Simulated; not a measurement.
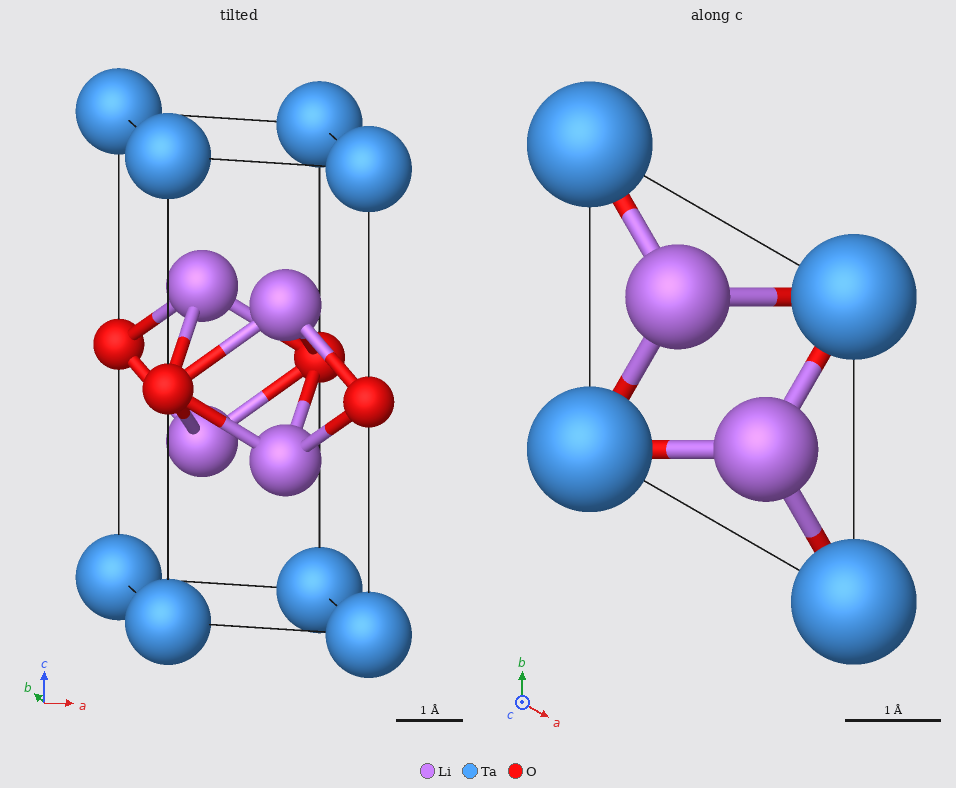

Ball-and-stick drawing of the structure, looking slightly off an axis and along the c axis. The parallelepiped is the conventional unit cell. Cell: a = 3.21 Å, b = 3.21 Å, c = 7.32 Å, α = 90.00°, β = 90.00°, γ = 120.00°.

Its origin is a structure type filled with these elements by a generator (whether the compound takes this form wasn't checked). Earlier steps of the study, as a rule a relaxation of our own, may have changed the cell and positions, so they can lie some per cent off the listed ones. It went into a calculation with the program.

Notes on the structure:

Answer. Chemical formula Li$_{4}$TaO. The symmetry is that of P6/mmm (No. 191), on a primitive hexagonal lattice. Atoms per cell: 6 (4 Li, 1 Ta, 1 O). Around each O lie twelve Li at about 2.2 Å. Some metal-metal contacts may not be counted. The contacts within bonding distance build Li4O layers parallel to (001); Ta atoms stand without bonds in the drawing.

All computed values are from DFT PBE, scalar-relativistic, plane waves, PAW. Settings: 420 eV cutoff, Brillouin-zone sampling on a 12×12×6 mesh, Gaussian smearing of 0.1 eV, no spin polarisation.

Is the electronic structure metallic or gapped?

Answer. No gap: in this calculation bands cross the Fermi level.

State the Bader charges by element.

Answer. Li +0.80 e; Ta -1.44 e; O -1.76 e.

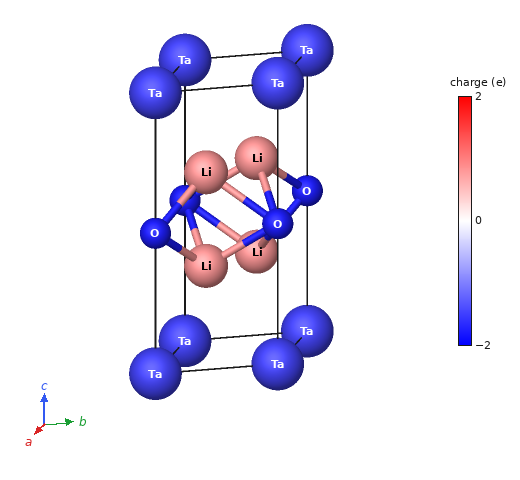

The atoms coloured by those charges. The run's cell of 6 atoms is drawn.

Is the structure relaxed at this level of theory?

Answer. Yes. All forces vanish to within 0.01 eV/Å. The pressure is 0.0 GPa, close to zero.

Timing: the PBE single point behind this (6 atoms in its input) took 97 s of wall time on one thread of Intel Xeon Platinum 8259CL (Skylake/Cascade Lake), with a peak memory of 0.52 GiB. Command: `dft run input.yaml --threads 1 --pin off --max-ram 2560MiB --backend cpu --events-out ev --progress --plain --runs-dir out`. The host was shared, and the program was a development build.
